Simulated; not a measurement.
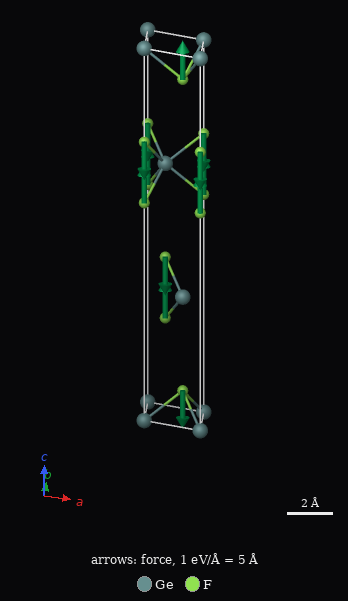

Starting geometry of a crystal of GeF2 (built on the 3R molybdenite_160 type) (coarse preliminary run) with the computed forces as green arrows. Style: ball-and-stick. Shown: the conventional cell (3 times the calculation's cell), from a free direction. Lengths and directions refer to the drawn axes.

Case: 3R molybdenite type (R3m, No. 160).

Theory: DFT PBE, scalar-relativistic, plane waves, PAW. Set-up: plane-wave cutoff 420 eV; k-point mesh 6 × 6 × 6; occupations gaussian; smearing width 0.1 eV; no spin polarisation; cell and atoms relaxed; force threshold 0.04 eV/Å; at most 70 steps.

Question: Is this structure relaxed? If not, where do the atoms go?

Answer: It isn't relaxed: the largest force vector, on an F atom, is 0.37 eV/Å. The atoms end up moving mostly along the starting forces (cosine between the two patterns 1.00). The atom that moves furthest relative to the cell is an F atom (0.073 Å along +c). By element the largest moves are F 0.073 Å, Ge 0.001 Å. The drawn cell changes as follows: a = b 3.012 → 3.373 Å (+12.0 %), c 17.494 → 16.029 Å (−8.4 %); the volume changes by +14.9 %. Among the contacts that change: F–Ge 2.252 → 2.306 Å. The space group stays R3m (No. 160). The energy falls by 0.462 eV per cell of the calculation in 8 accepted moves (10 points after the start). The largest force component goes from 0.37 to 0.0056 eV/Å. Pressure: 5.64 GPa at the start and 0.09 GPa at the end. The SCF was repeated twice at an unchanged geometry on a basis and grid sized afresh for the cell, which shifted the energy by 76.2 meV per cell of the calculation at most. The run took 17 s on 1 thread of Intel(R) Xeon(R) 6975P-C (Granite Rapids), on a shared host, peak memory 0.38 GiB.
